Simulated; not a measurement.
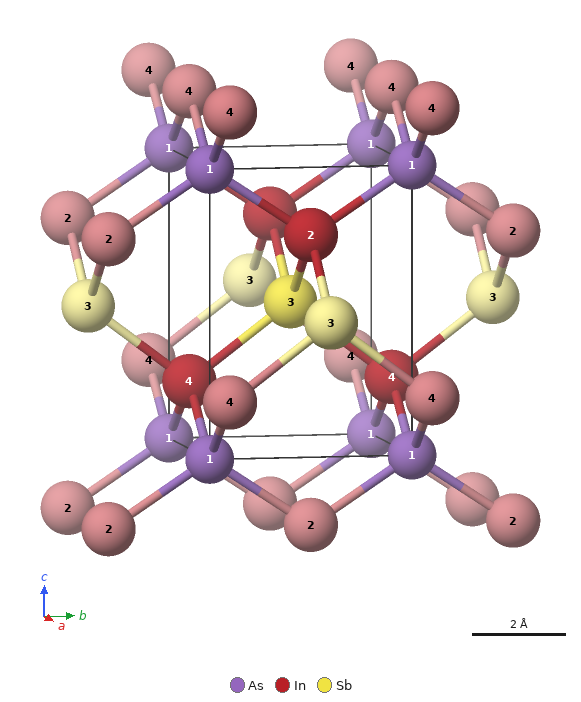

**Figure 1.** The input geometry (ball-and-stick view of the cell of the calculation, seen slightly off an axis; neighbours outside the cell are drawn fainter; atoms are numbered from 1 in the order of the input). Near neighbours in the crystal (not all of them lie inside the picture): As has 4 In at 2.68 Å; In has 2 As at 2.68 Å and 2 Sb at 2.81 Å; Sb has 4 In at 2.81 Å.

## In₂SbAs: single-point calculation (part 1 of 2)

- system: In₂SbAs (P-4m2, 4 atoms in the cell)
- method: DFT, PBE with spin-orbit coupling, plane waves, PAW

The structure was built on a prototype by a generator; it need not be a known phase. The geometry comes from this level: r2SCAN. Figures and captions count atoms from 1; the log counts them from 0 in places.

**Log**
```
scf.n_extra_bands = 10 over 56 filled bands (N_el = 56.0): the run solves 66 bands
Engine: dft, x86_64-unknown-linux-gnu
Pseudopotentials: kind: paw_fr
Pseudopotential: As, paw_fr, valence charge 15, recommended cutoff 420 eV (normal), As.paw#standard-fr
Pseudopotential: In, paw_fr, valence charge 13, recommended cutoff 420 eV (normal), In.paw#standard-fr
Pseudopotential: Sb, paw_fr, valence charge 15, recommended cutoff 420 eV (normal), Sb.paw#standard-fr
Functional definition: PBE
  parameter kappa = 0.804
  parameter beta = 0.06672455060314922
  exchange = pbe_x(kappa = kappa, mu = beta*pi^2/3)
  correlation = pbe_c(beta = beta)
non-collinear run that drives no moment, with spin-orbit: no starting moment large enough to seed its density (crystal.atoms[].spin), no starting occupations that ask for one, no magnetisation constraint and no magnetic field, so the semilocal B_xc is pinned to zero
Crystal: 4 atoms, lattice volume = 127.246 Å³
Basis set: ecut = 420 eV, 2477 PW (Γ), exchange–correlation on 60×60×90 points (8 copies of the dense FFT grid, shifted against one another)
Bands: 66, of which v1, the nominal top of the filled ones, is band 56 counted from 1 (55 counted from 0)
Symmetry: 8 space group operations + 8 with time reversal
Magnetic group: BNS 115.284 (UNI 944), of the structure as read, at distance tolerance 5.0e-5 Å
k-points: 30 of 144 (time reversal used)
Projection manifold: j_resolved (fully-relativistic pseudo-atomic orbitals)
Non-local potential: As, projectors of the file, l = 0: 2, l = 1: 4, l = 2: 6, l = 3: 2
Non-local potential: In, projectors of the file, l = 0: 2, l = 1: 4, l = 2: 4, l = 3: 4
Non-local potential: Sb, projectors of the file, l = 0: 2, l = 1: 4, l = 2: 4, l = 3: 4
PAW form: soft (Blöchl's): semilocal exchange-correlation on the pseudo side does not see the compensation charge
PAW one-centre angular grid: As, 590 points (default); XC on 64 Gauss nodes
PAW one-centre angular grid: In, 590 points (default); XC on 64 Gauss nodes
PAW one-centre angular grid: Sb, 590 points (default); XC on 96 Gauss nodes
Initial density: superposition of atomic densities (chi_scale 0.1, normalization cell, long waves kept (reshape's long-wave potential 0.01 eV rms))
Initial wavefunctions: pseudopotential atomic-orbital guess
Functional: x = pbe(κ = 0.804, μ = 0.2195149727645171), c = pbe(β = 0.06672455060314922)
SCF iter   1: F=—  HF=-22543.424891 eV  |F-HF|=—  |Δ(HF+E_count)|=         —  Δρ=2.51e-2  dr2=7.08e-1  dr2_m=0.00e0 (ungated)  ethr=3.10e-3  |M|=0.00e0 ∫|m|=0.00e0 μB  |m|>n=0.0e0 m-floor=0.0e0 τ_xc=0.0e0  β_m=0.30  ⟨swp⟩=7.9  Hψ=9168  notcnv=0
preconditioner: auto → Kerker (q_TF=auto, 2.379 Å⁻¹)  [metal: Δε(μ)=0.031 eV  Ē_g=13.244 eV  σ=0.020 eV  W_gap=0.37  n_scr=28 (ndim 8)  ℏωp=19.8 eV  f_vac=0.018  D(μ)=0.30/eV (n_scr^D=0)]
spin=Noncollinear: Kerker preconditioning applied to the charge; magnetization (m_x, m_y, m_z) channels mix plain (no charge-response kernel on spin).
SCF iter   2: F=—  HF=-22543.389077 eV  |F-HF|=—  |Δ(HF+E_count)|=   3.58e-2  Δρ=1.95e-2  dr2=4.69e-1  dr2_m=0.00e0 (ungated)  ethr=1.26e-3  |M|=0.00e0 ∫|m|=0.00e0 μB  |m|>n=0.0e0 m-floor=0.0e0 τ_xc=0.0e0  β_m=0.65  ⟨swp⟩=1.0  Hψ=2280  notcnv=0  defer=31
SCF iter   3: F=—  HF=-22543.321068 eV  |F-HF|=—  |Δ(HF+E_count)|=   6.80e-2  Δρ=3.11e-3  dr2=3.23e-2  dr2_m=0.00e0 (ungated)  ethr=8.38e-4  |M|=0.00e0 ∫|m|=0.00e0 μB  |m|>n=0.0e0 m-floor=0.0e0 τ_xc=0.0e0  β_m=0.78  ⟨swp⟩=2.6  Hψ=2894  notcnv=0  defer=58
SCF iter   4: F=—  HF=-22543.323888 eV  |F-HF|=—  |Δ(HF+E_count)|=   2.82e-3  Δρ=1.92e-3  dr2=8.62e-3  dr2_m=0.00e0 (ungated)  ethr=5.77e-5  |M|=0.00e0 ∫|m|=0.00e0 μB  |m|>n=0.0e0 m-floor=0.0e0 τ_xc=0.0e0  β_m=0.78  ⟨swp⟩=2.7  Hψ=3907  notcnv=0  defer=116
SCF iter   5: F=—  HF=-22543.326399 eV  |F-HF|=—  |Δ(HF+E_count)|=   2.51e-3  Δρ=8.89e-4  dr2=1.69e-3  dr2_m=0.00e0 (ungated)  ethr=1.54e-5  |M|=0.00e0 ∫|m|=0.00e0 μB  |m|>n=0.0e0 m-floor=0.0e0 τ_xc=0.0e0  β_m=0.89  ⟨swp⟩=2.0  Hψ=3798  notcnv=0  defer=116
SCF iter   6: F=—  HF=-22543.328217 eV  |F-HF|=—  |Δ(HF+E_count)|=   1.82e-3  Δρ=3.74e-4  dr2=1.74e-4  dr2_m=0.00e0 (ungated)  ethr=3.02e-6  |M|=0.00e0 ∫|m|=0.00e0 μB  |m|>n=0.0e0 m-floor=0.0e0 τ_xc=0.0e0  β_m=0.79  ⟨swp⟩=2.0  Hψ=3730  notcnv=0  defer=116
SCF iter   7: F=—  HF=-22543.328255 eV  |F-HF|=—  |Δ(HF+E_count)|=   3.78e-5  Δρ=1.33e-4  dr2=2.83e-5  dr2_m=0.00e0 (ungated)  ethr=3.10e-7  |M|=0.00e0 ∫|m|=0.00e0 μB  |m|>n=0.0e0 m-floor=0.0e0 τ_xc=0.0e0  β_m=0.89  ⟨swp⟩=2.0  Hψ=3544  notcnv=0  defer=116
SCF iter   8: F=—  HF=-22543.328292 eV  |F-HF|=—  |Δ(HF+E_count)|=   3.78e-5  Δρ=3.27e-5  dr2=4.77e-6  dr2_m=0.00e0 (ungated)  ethr=5.06e-8  |M|=0.00e0 ∫|m|=0.00e0 μB  |m|>n=0.0e0 m-floor=0.0e0 τ_xc=0.0e0  β_m=0.95  ⟨swp⟩=2.0  Hψ=2444  notcnv=0  defer=116
SCF iter   9: F=—  HF=-22543.328295 eV  |F-HF|=—  |Δ(HF+E_count)|=   2.83e-6  Δρ=1.44e-5  dr2=1.31e-6  dr2_m=0.00e0 (ungated)  ethr=8.52e-9  |M|=0.00e0 ∫|m|=0.00e0 μB  |m|>n=0.0e0 m-floor=0.0e0 τ_xc=0.0e0  β_m=0.97  ⟨swp⟩=2.0  Hψ=2332  notcnv=0  defer=116
SCF iter  10: F=—  HF=-22543.328296 eV  |F-HF|=—  |Δ(HF+E_count)|=   4.07e-7  Δρ=7.84e-6  dr2=1.78e-7  dr2_m=0.00e0 (ungated)  ethr=2.34e-9  |M|=0.00e0 ∫|m|=0.00e0 μB  |m|>n=0.0e0 m-floor=0.0e0 τ_xc=0.0e0  β_m=0.99  ⟨swp⟩=2.0  Hψ=2335  notcnv=0  defer=116
SCF iter  11: F=-22543.328296 eV  HF=-22543.328296 eV  |F-HF|=1.57e-8  |Δ(HF+E_count)|=   1.76e-7  Δρ=3.26e-6  dr2=1.93e-8  dr2_m=0.00e0 (ungated)  ethr=1.79e-10  |M|=0.00e0 ∫|m|=0.00e0 μB  |m|>n=0.0e0 m-floor=0.0e0 τ_xc=0.0e0  ⟨swp⟩=16.1  Hψ=14343  notcnv=0
SCF 1 converged in 11 iterations: F = -22543.328296 eV  dr2 = 1.93e-8
  greatest PAW one-centre occupation: 0.999 electrons in one spin orbital (limit 2), on the As atom at site 0 (counted from 0), in its partial waves of l = 2
```

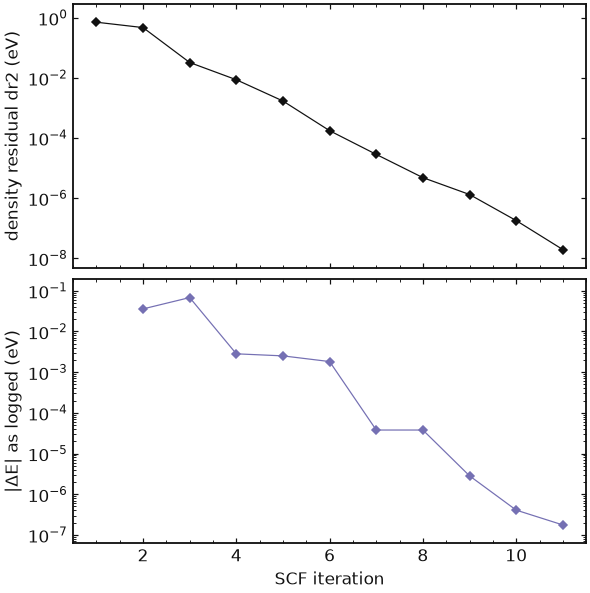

**Figure 2.** Convergence of the self-consistent field: density residual dr2 and size of the energy change against the SCF iteration. The residual falls at every step.

```
NSCF: frozen V_eff on 6 k-points
SCF converged after 11 iterations
Magnetization: |M| = 0.0000 μB,  M = (+0.0000, +0.0000, +0.0000) μB
Absolute magnetization: 0.0000 μB (∫|m|)
  site 0: m = (+0.0000, +0.0000, +0.0000) μB, |m| = 0.0000 μB  (R = 1.11 Å)
  site 1: m = (+0.0000, +0.0000, +0.0000) μB, |m| = 0.0000 μB  (R = 1.11 Å)
  site 2: m = (+0.0000, +0.0000, +0.0000) μB, |m| = 0.0000 μB  (R = 1.16 Å)
  site 3: m = (+0.0000, +0.0000, +0.0000) μB, |m| = 0.0000 μB  (R = 1.11 Å)
Free energy (F): -22543.328296 eV
Harris-Foulkes:  -22543.328296 eV  (|F-HF|=1.57e-8)
Internal energy: -22543.327988 eV  (E = F + TS)
E sigma→0 (E₀):  -22543.328142 eV
Entropy (-TS):   -0.000308 eV (-0.077 meV/atom)
Fermi energy:    7.391109 eV
--- Per-component energies (eV) ---
  E_band       = -593.091777
  E_kinetic    = 796.485105
  E_local      = -6590.035608  (includes V_loc(G=0)·N_el)
  E_nonlocal   = 427.467041
  E_hartree    = 3009.683027
  E_xc         = -647.985893
  E_vxc        = -373.533732  (∫ρ·V_xc dr)
  E_paw        = -14729.357740  (= ΣΔE_a)
  E_vpaw       = -872.838971  (= ΣTr[D̂ρ^β])
  E_aug_tail   = 0.000058  (compensation charges beyond the density's cutoff)
  E_ewald      = -4809.583978
  E_smearing   = -0.000308  (= −TS)
  E_closure    = 0.000000  (closes the sum)
  Σ components = -22543.328296   (vs F -22543.328296, Δ=0.00e0)
--- Forces (eV/Å), atoms counted from 1 ---
  atom   1  As     0.00000000     0.00000000     0.00000000
  atom   2  In    -0.00000000     0.00000000     0.00531708
  atom   3  Sb     0.00000000     0.00000000     0.00000000
  atom   4  In    -0.00000000     0.00000000    -0.00531708
  max |Σ_I F_I| component: 2.13e-17 eV/Å
--- Stress (GPa, compression-positive) ---
        1.643974       0.000000      -0.000000
        0.000000       1.643974       0.000000
       -0.000000       0.000000       1.613844
  P = ⅓ Tr σ = 1.6339 GPa (16.339 kbar)
--- Band table (eV; the first three rows and the last of 30) ---
  k-point 0: bands = ["-28.4084", "-28.4084", "-28.3996", "-28.3996", "-27.6829", "-27.6829", "-27.6765", "-27.6765", "-27.6705", "-27.6705", "-21.8564", "-21.8564", "-21.8456", "-21.8456", "-20.6201", "-20.6201", "-20.6156", "-20.6156", "-20.6018", "-20.6018", "-7.7585", "-7.7585", "-7.7285", "-7.7285", "-7.7259", "-7.7259", "-7.7046", "-7.7046", "-6.9482", "-6.9482", "-6.9185", "-6.9185", "-6.8585", "-6.8585", "-6.8546", "-6.8546", "-6.8526", "-6.8526", "-6.8358", "-6.8358", "-4.0538", "-4.0538", "-1.8876", "-1.8876", "1.4676", "1.4676", "4.8950", "4.8950", "4.9639", "4.9639", "6.6695", "6.6695", "6.8297", "6.8297", "7.3629", "7.3629", "7.4238", "7.4238", "8.8177", "8.8177", "8.8238", "8.8238", "10.3037", "10.3037", "10.7379", "10.7379"]
  k-point 1: bands = ["-28.4084", "-28.4084", "-28.3996", "-28.3996", "-27.6829", "-27.6829", "-27.6765", "-27.6765", "-27.6705", "-27.6705", "-21.8564", "-21.8564", "-21.8456", "-21.8456", "-20.6201", "-20.6201", "-20.6156", "-20.6156", "-20.6018", "-20.6018", "-7.7548", "-7.7548", "-7.7298", "-7.7298", "-7.7244", "-7.7244", "-7.7080", "-7.7080", "-6.9455", "-6.9455", "-6.9185", "-6.9185", "-6.8591", "-6.8591", "-6.8548", "-6.8548", "-6.8537", "-6.8537", "-6.8407", "-6.8407", "-3.9184", "-3.9184", "-2.2464", "-2.2464", "2.1017", "2.1017", "5.0852", "5.0852", "5.1570", "5.1570", "5.1682", "5.1682", "6.5843", "6.5843", "6.8838", "6.8838", "8.3664", "8.3664", "9.0031", "9.0031", "9.2458", "9.2458", "10.0766", "10.0766", "11.2507", "11.2507"]
  k-point 2: bands = ["-28.4084", "-28.4084", "-28.3996", "-28.3996", "-27.6829", "-27.6829", "-27.6765", "-27.6765", "-27.6705", "-27.6705", "-21.8564", "-21.8564", "-21.8456", "-21.8456", "-20.6201", "-20.6201", "-20.6156", "-20.6156", "-20.6018", "-20.6018", "-7.7496", "-7.7496", "-7.7342", "-7.7342", "-7.7179", "-7.7179", "-7.7147", "-7.7147", "-6.9421", "-6.9421", "-6.9194", "-6.9194", "-6.8590", "-6.8590", "-6.8555", "-6.8555", "-6.8525", "-6.8525", "-6.8481", "-6.8481", "-3.7286", "-3.7286", "-2.6174", "-2.6174", "3.2416", "3.2416", "3.7805", "3.7805", "5.4395", "5.4395", "5.4885", "5.4885", "6.0398", "6.0398", "6.2874", "6.2874", "8.8719", "8.8719", "9.0684", "9.0684", "9.6141", "9.6141", "10.1208", "10.1208", "12.5770", "12.5770"]
  k-point 29: bands = ["-28.4083", "-28.4083", "-28.3997", "-28.3997", "-27.6827", "-27.6827", "-27.6767", "-27.6767", "-27.6705", "-27.6705", "-21.8561", "-21.8561", "-21.8447", "-21.8447", "-20.6197", "-20.6197", "-20.6145", "-20.6145", "-20.6009", "-20.6009", "-7.7812", "-7.7812", "-7.7365", "-7.7365", "-7.7116", "-7.7116", "-7.6914", "-7.6914", "-6.9888", "-6.9888", "-6.8910", "-6.8910", "-6.8764", "-6.8764", "-6.8557", "-6.8557", "-6.8374", "-6.8374", "-6.8325", "-6.8325", "-2.7695", "-2.7695", "-1.2356", "-1.2356", "1.5178", "1.5178", "1.6001", "1.6001", "4.2938", "4.2938", "4.4726", "4.4726", "4.5051", "4.5051", "4.5921", "4.5921", "10.6751", "10.6751", "10.9319", "10.9319", "11.1645", "11.1645", "11.4704", "11.4704", "11.5153", "11.5153"]
```

Timing: the run behind this (4 atoms in its input) needed 43 s of wall time on 2 threads (processor not recorded). The command was `dft run input.yaml --threads 2 --pin off --max-ram 2211MiB --backend cpu --events-out ev --progress --plain --runs-dir out`. The program was a development build.
